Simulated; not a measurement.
Band-structure calculation of CdSe (part 2 of 2)

CdSe (2 atoms in the cell); DFT, r2SCAN with spin-orbit coupling, plane waves, PAW; cutoff 500 eV, 8×8×8 k-mesh, Fermi–Dirac smearing of 0.02 eV. The structure was built on a prototype by a generator. The geometry comes from this level: r2SCAN (a point of a series of strains). It belongs to a series of runs on one base structure; here: uniaxial_z strain -4.0%.

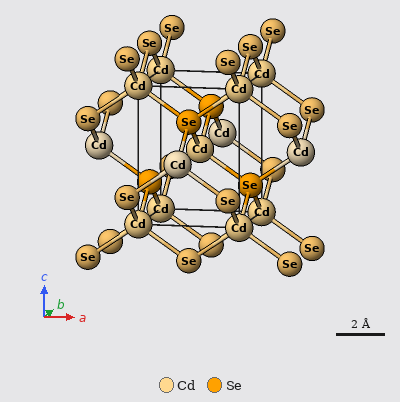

Figure 1. The structure as given in the input (ball-and-stick view of the cell 2 times as large as that of the calculation, set on its symmetry axes, seen slightly off an axis; neighbours outside the cell are drawn fainter). An atom can appear more than once, as a periodic image.

File rho_z.tsv, continued:
```
1.626937	4.355406e-1	0.000000e0	0.000000e0	0.000000e0	0.000000e0
1.762515	2.963314e-1	0.000000e0	0.000000e0	0.000000e0	0.000000e0
1.898093	2.144046e-1	0.000000e0	0.000000e0	0.000000e0	0.000000e0
2.033671	1.658462e-1	0.000000e0	0.000000e0	0.000000e0	0.000000e0
2.169249	1.343912e-1	0.000000e0	0.000000e0	0.000000e0	0.000000e0
2.304827	1.108233e-1	0.000000e0	0.000000e0	0.000000e0	0.000000e0
2.440405	9.259775e-2	0.000000e0	0.000000e0	0.000000e0	0.000000e0
2.575983	7.978218e-2	0.000000e0	0.000000e0	0.000000e0	0.000000e0
2.711561	7.208006e-2	0.000000e0	0.000000e0	0.000000e0	0.000000e0
2.847139	6.986670e-2	0.000000e0	0.000000e0	0.000000e0	0.000000e0
2.982717	7.443268e-2	0.000000e0	0.000000e0	0.000000e0	0.000000e0
3.118295	8.870281e-2	0.000000e0	0.000000e0	0.000000e0	0.000000e0
3.253873	1.191724e-1	0.000000e0	0.000000e0	0.000000e0	0.000000e0
3.389451	1.776226e-1	0.000000e0	0.000000e0	0.000000e0	0.000000e0
3.525029	2.798049e-1	0.000000e0	0.000000e0	0.000000e0	0.000000e0
3.660607	4.381838e-1	0.000000e0	0.000000e0	0.000000e0	0.000000e0
3.796185	6.523090e-1	0.000000e0	0.000000e0	0.000000e0	0.000000e0
3.931763	9.015711e-1	0.000000e0	0.000000e0	0.000000e0	0.000000e0
4.067341	1.145457e0	0.000000e0	0.000000e0	0.000000e0	0.000000e0
4.202919	1.333485e0	0.000000e0	0.000000e0	0.000000e0	0.000000e0
```

File v_z.tsv:
```
# z_ang	v_es[eV]	v_tot[eV]	b_x[eV]	b_y[eV]	b_z[eV]
# format = dft-planar-average/11
# xc	r2scan
# density_cutoff_ev	2000
# datasets	Cd=:simpson_from_first_knot:soft:shift=0	Se=:simpson_from_first_knot:soft:shift=0
# lattice	0.000000000	3.067780965	2.945069727
# lattice	3.067780965	0.000000000	2.945069727
# lattice	3.067780965	3.067780965	0.000000000
# sites	2
# site	48	0.000000000	0.000000000	0.000000000
# site	34	1.533890483	1.533890483	1.472534863
0.000000	3.216278e0	-9.019419e0	0.000000e0	0.000000e0	0.000000e0
0.135578	2.516840e0	-1.004196e1	0.000000e0	0.000000e0	0.000000e0
0.271156	2.078750e0	-1.065393e1	0.000000e0	0.000000e0	0.000000e0
0.406734	1.992425e0	-1.076159e1	0.000000e0	0.000000e0	0.000000e0
0.542312	2.218487e0	-1.041472e1	0.000000e0	0.000000e0	0.000000e0
0.677890	2.674754e0	-9.750843e0	0.000000e0	0.000000e0	0.000000e0
0.813468	3.298382e0	-8.861730e0	0.000000e0	0.000000e0	0.000000e0
0.949046	4.040254e0	-7.767564e0	0.000000e0	0.000000e0	0.000000e0
1.084624	4.830440e0	-6.557001e0	0.000000e0	0.000000e0	0.000000e0
1.220202	5.573670e0	-5.379042e0	0.000000e0	0.000000e0	0.000000e0
1.355780	6.192317e0	-4.313267e0	0.000000e0	0.000000e0	0.000000e0
1.491358	6.701002e0	-3.319631e0	0.000000e0	0.000000e0	0.000000e0
1.626937	7.192689e0	-2.317238e0	0.000000e0	0.000000e0	0.000000e0
1.762515	7.752195e0	-1.246318e0	0.000000e0	0.000000e0	0.000000e0
1.898093	8.452286e0	-1.924395e-2	0.000000e0	0.000000e0	0.000000e0
2.033671	9.303792e0	1.362691e0	0.000000e0	0.000000e0	0.000000e0
2.169249	1.018157e1	2.730151e0	0.000000e0	0.000000e0	0.000000e0
2.304827	1.087320e1	3.858018e0	0.000000e0	0.000000e0	0.000000e0
2.440405	1.126079e1	4.597536e0	0.000000e0	0.000000e0	0.000000e0
2.575983	1.140052e1	5.001143e0	0.000000e0	0.000000e0	0.000000e0
2.711561	1.136367e1	5.149529e0	0.000000e0	0.000000e0	0.000000e0
2.847139	1.117027e1	4.990628e0	0.000000e0	0.000000e0	0.000000e0
2.982717	1.081108e1	4.560935e0	0.000000e0	0.000000e0	0.000000e0
3.118295	1.023922e1	3.911115e0	0.000000e0	0.000000e0	0.000000e0
3.253873	9.471289e0	2.897984e0	0.000000e0	0.000000e0	0.000000e0
3.389451	8.601300e0	1.470390e0	0.000000e0	0.000000e0	0.000000e0
3.525029	7.725602e0	-1.776648e-1	0.000000e0	0.000000e0	0.000000e0
3.660607	6.896332e0	-1.882161e0	0.000000e0	0.000000e0	0.000000e0
3.796185	6.123772e0	-3.543863e0	0.000000e0	0.000000e0	0.000000e0
3.931763	5.396530e0	-5.080066e0	0.000000e0	0.000000e0	0.000000e0
4.067341	4.700506e0	-6.478163e0	0.000000e0	0.000000e0	0.000000e0
4.202919	3.985042e0	-7.785476e0	0.000000e0	0.000000e0	0.000000e0
```

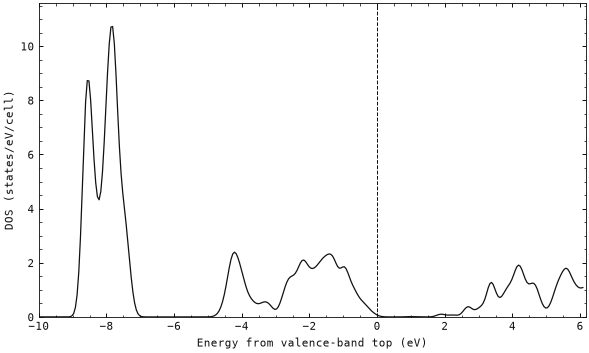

Figure 2. Density of states (the curve is built from the levels of the k mesh with Gaussians 0.3 eV wide, which also blur the band edges), with energies from the valence-band top. There is a gap of 0.96 eV on the k-point mesh. Small ripples come from the finite k-point mesh.

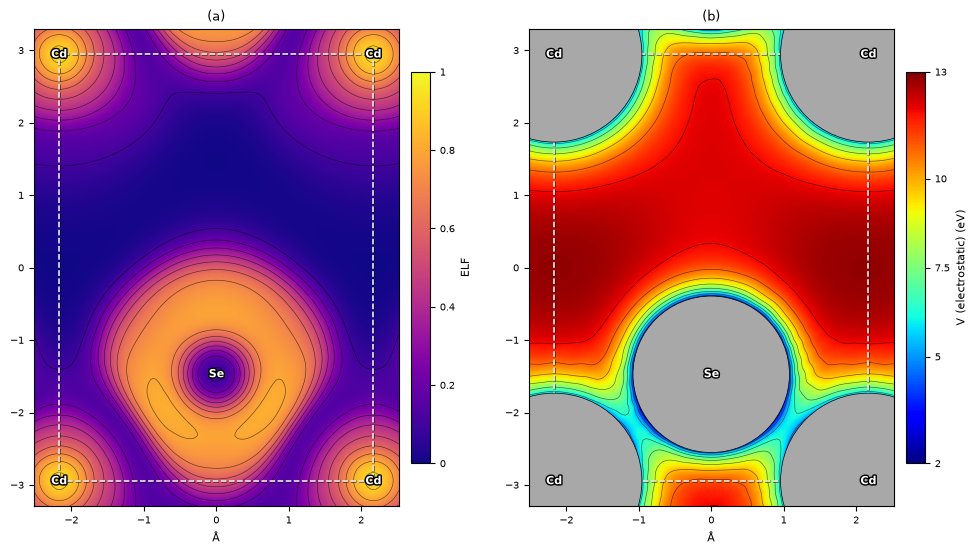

Figure 3. (a) ELF; (b) electrostatic potential energy of an electron on the (100) plane of the conventional cell. Grey discs, where drawn, cover atomic cores. The section cuts through Cd and Se sites. Cd–Se (2.62 Å): the ELF is about 0.40 at the midpoint. The strong features right at Cd lie inside the PAW spheres (semicore, d or f shells) and say nothing about bonding. Outside the cores the potential energy rises away from the atoms and is highest about 2.6 Å from the nearest atoms; outside the discs it spans about 10 eV, and its zero is arbitrary. The fields are those of the smooth PAW valence density.

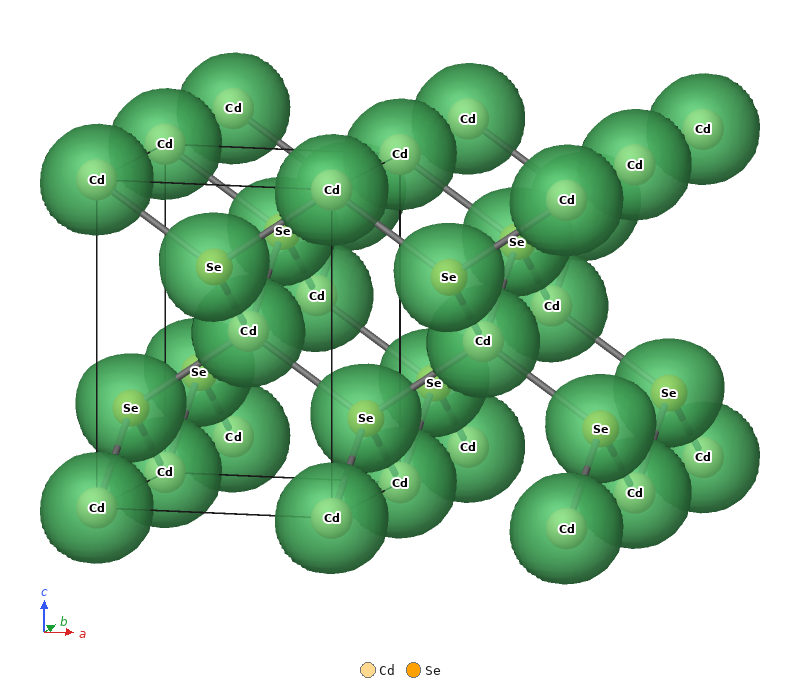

Figure 4. Isosurface of the valence pseudo-density at 0.6 e/Å³ (green), seen slightly off an axis. Sticks mark near contacts. The outline is the cell set on symmetry axes. At this value the density breaks into separate islands; it holds about 80 % of the electrons treated as valence (semicore included). It is pinched off along the Cd–Se (2.62 Å) contacts. On the grid the lowest density along these lines, outside the cores, is 0.38 e/Å³ (Cd–Se, 2.62 Å).

The run was set up as follows.

Input:
```yaml
crystal:
  lattice:
    - [0.0, 3.0677809654, 2.9450697268]
    - [3.0677809654, 0.0, 2.9450697268]
    - [3.0677809654, 3.0677809654, 0.0]
  atoms:
    - { symbol: Cd, position: [0.0, 0.0, 0.0] }
    - { symbol: Se, position: [0.25, 0.25, 0.25] }
kpoints:
  mp_grid: { grid: [8, 8, 8] }
  band_path:
    path:
      - [0.0, 0.0, 0.0]
      - [-0.5, -0.5, 0.0]
      - [-0.375, -0.375, 0.25]
      - [-0.375, 0.0, 0.375]
      - [0.0, 0.0, 0.5]
      - [-0.5, -0.25, 0.25]
    npoints: 1
hamiltonian:
  xc: r2scan
scf:
  occupations: { method: fermi_dirac, width: 0.02 }
  n_extra_bands: 8
magnetization:
  noncollinear: true
  spin_orbit: true
output:
  forces: true
  stress: true
  eigenvalues: true
  write_density: true
  write_potential: true
  elf: true
  volumetric_format: npy
```

Key numbers:

- outcome: converged
- space group (tolerance 0.01 Å): I-4m2 (119)
- electrons treated: 36
- free energy: −13736.4580 eV
- Fermi energy: 8.038 eV
- gap on the k-point mesh: 0.96 eV
- net moment of the cell: 0.00 μB
- integrated absolute moment: 0.00 μB
- pressure: 2.16 GPa
- largest force (length of the vector): under 0.001 eV/Å
- hardware: 1 × NVIDIA H100 80GB HBM3, 2 threads of AMD EPYC (Zen 3), 1656 GiB of memory available, shared host
- wall time: 18 s (CPU time 24 s)
- peak memory: 1.3 GiB
